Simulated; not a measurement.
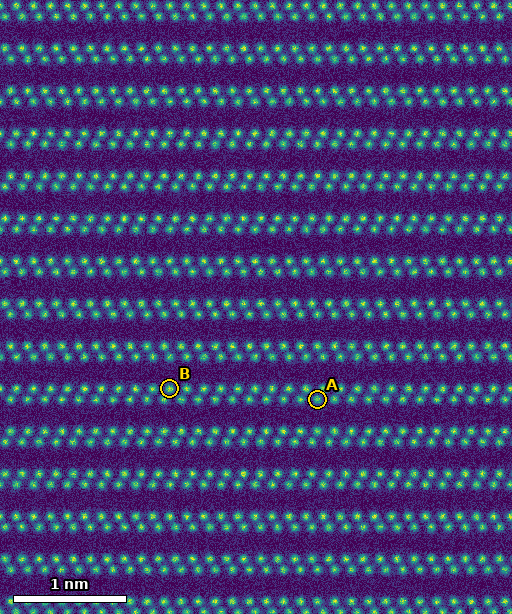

Dark-field STEM-like image of CdTe (P6_3mc, No. 186) along [310]. The image is simulated as a sum over atoms of Z^1.8, blurred by a 0.52 Å probe (no channelling). The probe carries 15 % of its weight in a tail 2.5 times as wide. The display is stretched by a gamma of 0.65; percentages refer to the linear signal. Shot noise was added. Atomic positions: the geometry relaxed with the program, DFT PBE, scalar-relativistic, plane waves, PAW; the starting structure was generated, so it need not be a known form of this composition.

```cif
data_structure
_symmetry_space_group_name_H-M 'P 1'
_symmetry_Int_Tables_number 1
_cell_length_a 4.6793
_cell_length_b 4.6793
_cell_length_c 22.9405
_cell_angle_alpha 90.000
_cell_angle_beta 90.000
_cell_angle_gamma 120.000
_cell_volume 435.00
loop_
_atom_site_label
_atom_site_type_symbol
_atom_site_fract_x
_atom_site_fract_y
_atom_site_fract_z
_atom_site_occupancy
Cd1 Cd 0.00000 0.00000 0.99997 1
Te1 Te 0.00000 0.00000 0.12512 1
Cd2 Cd 0.33333 0.66667 0.16678 1
Te2 Te 0.33333 0.66667 0.29166 1
Cd3 Cd 0.66667 0.33333 0.33328 1
Te3 Te 0.66667 0.33333 0.45819 1
Cd4 Cd 0.00000 0.00000 0.49997 1
Te4 Te 0.00000 0.00000 0.62512 1
Cd5 Cd 0.66667 0.33333 0.66678 1
Te5 Te 0.66667 0.33333 0.79166 1
Cd6 Cd 0.33333 0.66667 0.83328 1
Te6 Te 0.33333 0.66667 0.95819 1
```

### Name the elements in each circled column.

A: Cd (1 Cd per 12.38 Å along the beam; about 85 % of the brightest peak). B: Te (1 Te per 12.38 Å along the beam; the brightest kind). Brightness is counted from the darkest point of the image.

The PBE cell relaxation behind this (12 atoms in its input) took 6.2 min on one thread of Arm Neoverse V1, with a peak memory of 0.98 GiB. Command: `dft run input.yaml --threads 1 --pin off --max-ram 2560MiB --backend cpu --events-out ev --progress --plain --runs-dir out`. The host was shared, so the time is rough. The program was a development build.
